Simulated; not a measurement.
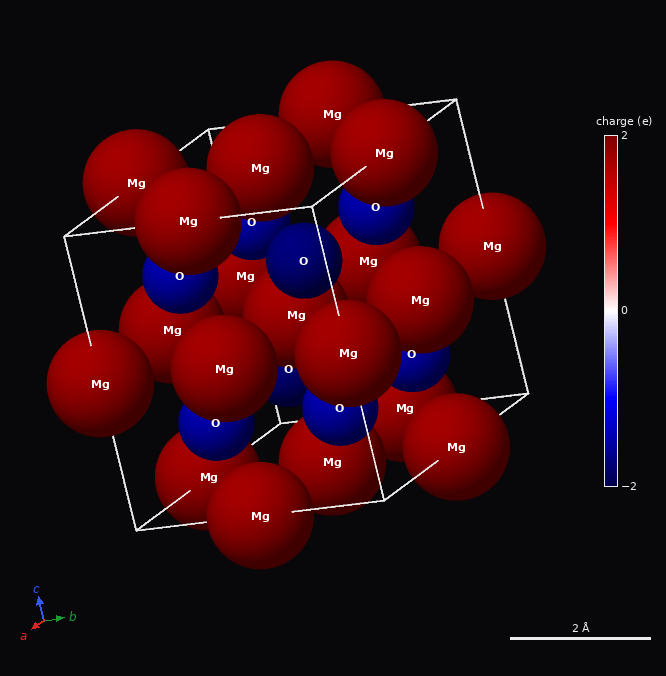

A spheres-only rendering, viewed slightly off an axis. The simulation cell is drawn as a box. The atoms of this Mg7O8 cell are coloured by their Bader charge.

The numbers come from DFT, PAW plane waves, r2SCAN, using cutoff 500 eV, 5×5×5 k-mesh, Fermi-Dirac smearing of 0.1 eV, collinear spins. The state is ferromagnetic.

### Which way does the charge move?

Most positive: Mg; most negative: O. Charges: about Mg +1.7 e; O -1.7 to -1.5 e.

Where the cell comes from: a known structure type with a point defect put in. No relaxation was applied. A calculation with the program used it as input.

At this level of theory the cell isn't at rest (stretched, at -6 GPa and force components up to 1.2 eV/Å), so its distances can differ from those at equilibrium, the more so the softer the solid, and its magnetic state may change on relaxation.

Cost: the run behind this (15 atoms in its input) took 53 s (wall time) on 2 threads of Arm Neoverse V2. The host was shared with other jobs. The program was a development build.
